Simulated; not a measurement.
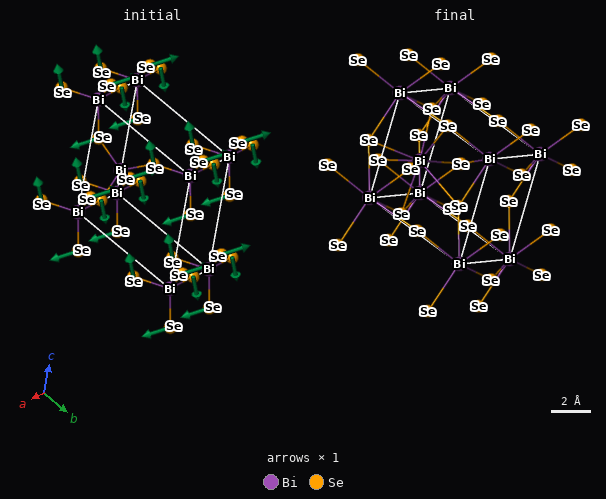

The structure of crystalline BiSe2 (built on the SiO2-122 type type) before (left) and after (right) a relaxation, at one scale. The green arrows give the displacements (the part carried along by the change of the cell is left out), at their true length.

Style: ball-and-stick. Shown: the cell of the calculation, slightly off an axis.

The calculation used DFT, PBEsol, plane waves, PAW. (plane-wave cutoff 420 eV; k-point mesh 6 × 6 × 6; occupations fermi dirac; smearing width 0.03 eV; no spin polarisation; cell and atoms relaxed; force threshold 0.01 eV/Å; at most 120 steps)

**Summarise the run.**

After 15 accepted moves (18 points after the start) the energy has fallen by 39.552 eV per cell of the calculation. The largest force component goes from 13 to 0.00012 eV/Å. Pressure: 109.91 GPa at the start and 0.00 GPa at the end. The line search rejected the trial step at point 13 of the run, counted from 0. The SCF was repeated twice at an unchanged geometry on a basis and grid sized afresh for the cell, which shifted the energy by 0.7 meV per cell of the calculation at most. The largest moves relative to the cell, 1.62 Å, are those of Se atoms. Bi stays in place. Cell: a = b = c 6.314 → 5.772 Å (−8.6 %), α 121.4° → 110.1°, β 121.4° → 110.1°, γ 87.6° → 108.3°. Volume −14.9 %. Some distances before and after: Se–Se 3.313 → 5.603 Å, Se–Se 4.731 → 3.243 Å, Bi–Se 4.504 → 3.204 Å, Se–Se 3.268 → 4.308 Å. New near contacts form: Bi–Se (4.50 → 3.20 Å). Among the angles between lasting bonds that change: Bi–Se–Bi 145.4° → 78.8°, Se–Bi–Se 110.9° → 146.4°, Se–Bi–Se 108.7° → 94.8°. The space group stays I-42d (No. 122). Cost: 5 min on 2 threads of Intel(R) Xeon(R) Processor @ 2.70GHz, with other jobs on the host, peak memory 0.62 GiB.
